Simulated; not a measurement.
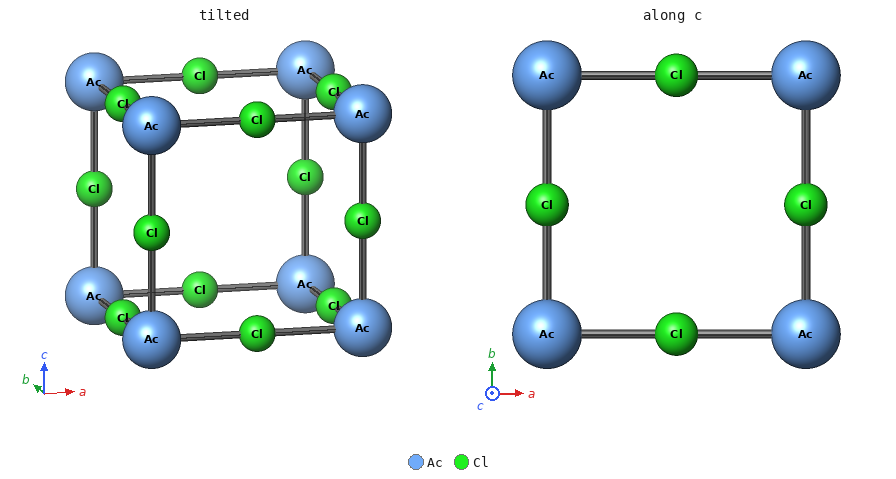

Ball-and-stick model, viewed slightly off an axis and along the c axis. One conventional unit cell is outlined, and atoms on its boundary appear in each equivalent place.

AcCl₃, ReO₃ type, space group Pm-3m (No. 221), a = 5.776 Å, b = 5.776 Å, c = 5.776 Å, α = 90.00°, β = 90.00°, γ = 90.00°. It goes back to a structure type filled with these elements by a generator (whether the compound takes this form wasn't checked). Earlier steps of the study may have refined or changed the cell and positions. A calculation with the program used it as input.

This one geometry was computed with an electronic-structure code (DFT, plane waves, PAW) at five levels of theory: PBE, PBE with spin-orbit coupling, PBEsol, r2SCAN and LDA.

Q: Which level gives the highest pressure at this volume, and what does that say about its equilibrium volume?

A: Highest: PBE (0.0 GPa), PBE with spin-orbit coupling (0.0 GPa) and r2SCAN (-0.1 GPa), which points to the largest equilibrium volume. Lowest, with the smallest volume: LDA (-1.8 GPa). Levels within 0.5 GPa of each other can't be told apart.

Q: How does the band gap change with the level of theory?

A: LDA: a gap of 4.80 eV on the k-mesh; PBEsol: a gap of 4.93 eV on the k-mesh; PBE with spin-orbit coupling: a gap of 4.96 eV on the k-mesh; PBE: a gap of 5.06 eV on the k-mesh; r2SCAN: a gap of 5.64 eV on the k-mesh.

Q: Collect the results in a table.

A:
| level | cutoff (eV) | k-mesh of the run's cell | gap (eV) | pressure (GPa) |
| --- | --- | --- | --- | --- |
| PBE | 600 | 4×4×4 | 5.06 | 0.0 |
| PBE with spin-orbit coupling | 600 | 4×4×4 | 4.96 | 0.0 |
| PBEsol | 600 | 4×4×4 | 4.93 | -1.0 |
| r2SCAN | 600 | 4×4×4 | 5.64 | -0.1 |
| LDA | 600 | 4×4×4 | 4.80 | -1.8 |

Gaps are taken on the k-mesh, the band path or extra points of each run.

Wall time of the runs with 4 atoms in the input: LDA single point, 5.4 s; PBEsol single point, 5.5 s; r2SCAN single point, 11 s; PBE elastic-constant run, 27 s; PBE single point with spin-orbit coupling, 44 s. They ran on 2 threads of Arm Neoverse V1. Launch command: `dft run input.yaml --threads 2 --pin off --max-ram 3072MiB --backend cpu --events-out ev --progress --plain --runs-dir out`. Each time covers all that its run computed. The hosts were shared with other jobs. The program was a development build.
